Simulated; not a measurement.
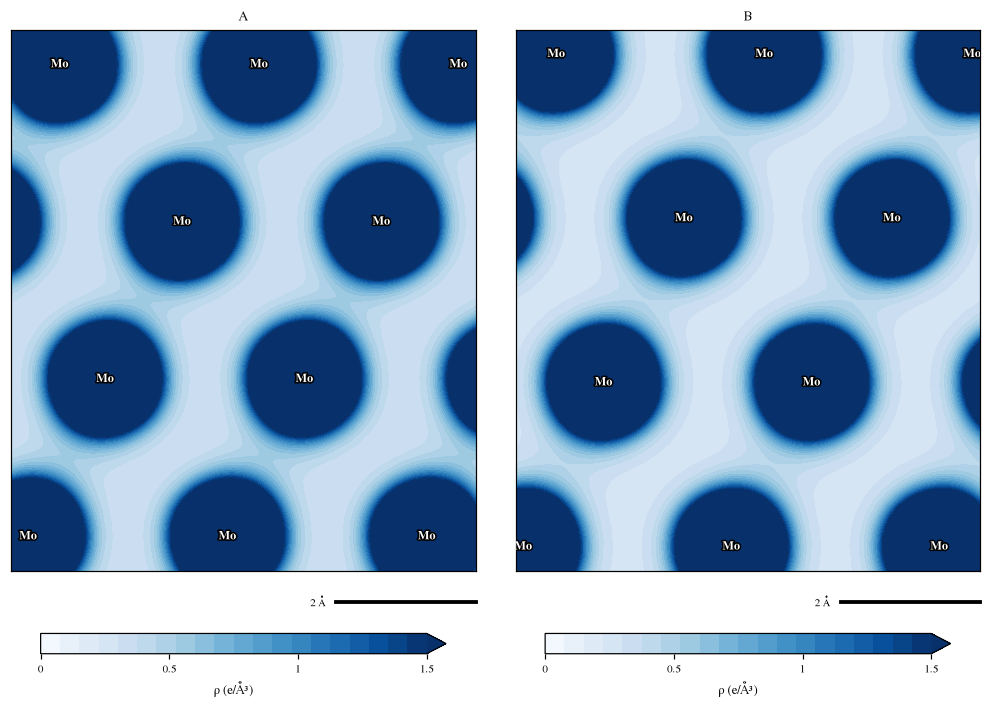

Mo. The valence pseudo-density of two cells that differ in size, on the (001) plane of each (indices in the axes of the calculation cell), at one length scale and on one colour scale; one has 13.7 and the other 15.6 Å³ an atom.

Computed with an electronic-structure code, DFT, PBEsol, plane waves (420 eV) with PAW, scalar-relativistic.

The larger cell:

```cif
data_structure
_symmetry_space_group_name_H-M 'P 1'
_symmetry_Int_Tables_number 1
_cell_length_a 2.9871
_cell_length_b 2.9871
_cell_length_c 4.6172
_cell_angle_alpha 97.180
_cell_angle_beta 97.180
_cell_angle_gamma 127.871
_cell_volume 31.18
loop_
_atom_site_label
_atom_site_type_symbol
_atom_site_fract_x
_atom_site_fract_y
_atom_site_fract_z
_atom_site_occupancy
Mo1 Mo 0.99995 0.00005 0.00000 1
Mo2 Mo 0.75005 0.24995 0.50000 1
```

The smaller cell: a = 2.862 Å, b = 2.862 Å, c = 4.425 Å, α = 97.18°, β = 97.18°, γ = 127.87°.

Question: Which panel shows the smaller cell, and what does the compression change?

Answer: Panel A is the smaller cell, by 12 % in volume. From the larger cell to the smaller, Mo–Mo goes from 2.62 to 2.52 Å, and the density at its midpoint from 0.45 to 0.53 e/Å³; the pressure goes from −0.1 to 43 GPa.

Of two timed runs behind this (PBEsol equation of state; inputs of 2 atoms), the shorter took 9.1 s of wall time and the longer 11 s, on 2 threads of Intel Xeon Platinum 8259CL (Skylake/Cascade Lake). The hosts were shared with other jobs. The program was a development build.
